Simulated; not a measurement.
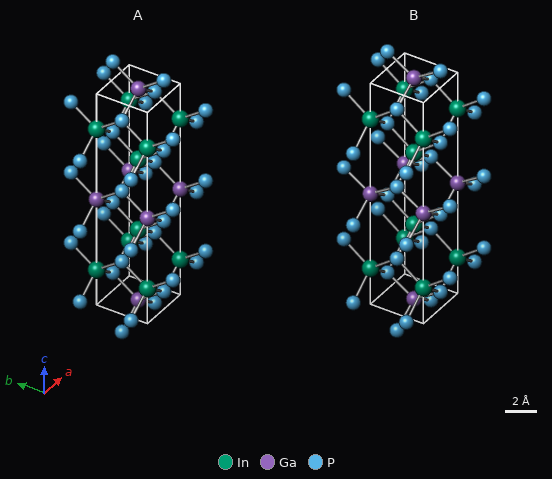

Two geometries of crystalline In₂GaP₃ (a generated structure, set up in I-4m2) (coarse preliminary run), drawn at one scale. One is the start of a relaxation, the other its converged end. The picture is a ball-and-stick view of the conventional cell (2 times the calculation's cell), seen from a free direction. Lengths and directions refer to the drawn axes.

Method: DFT PBE, scalar-relativistic, plane waves, PAW. (plane-wave cutoff 420 eV; k-point mesh 6 × 6 × 6; occupations gaussian; smearing width 0.1 eV; no spin polarisation; cell and atoms relaxed; force threshold 0.04 eV/Å; at most 70 steps)

> Which of the two is the end point?

Structure B is the relaxed one. Over 3 accepted moves (4 points after the start) the energy falls by 0.832 eV per cell of the calculation. Largest force component: 1.9 eV/Å at the start, 0.0037 eV/Å at the end. Pressure: 11.91 GPa at the start and 0.01 GPa at the end. The SCF was repeated once at an unchanged geometry on a basis and grid sized afresh for the cell, which shifted the energy by 5.5 meV per cell of the calculation at most. The largest moves relative to the cell, 0.15 Å, are those of P atoms. By element the largest moves are P 0.15 Å, In 0.07 Å. Ga stays in place. Cell: a = b 3.939 → 4.100 Å (+4.1 %), c 16.712 → 17.493 Å (+4.7 %). Volume +13.4 %. Near-neighbour distances that change, for instance: In–P 2.412 → 2.557 Å, Ga–P 2.412 → 2.430 Å. Among the angles between lasting bonds that change: Ga–P–Ga 109.5° → 115.1°, P–Ga–P 109.5° → 115.1°, P–In–P 109.5° → 106.2°. The space group stays I-4m2 (No. 119). The run took 2.3 min on 1 thread of Intel(R) Xeon(R) Processor @ 2.50GHz (Skylake/Cascade Lake), on a shared host, peak memory 0.46 GiB.
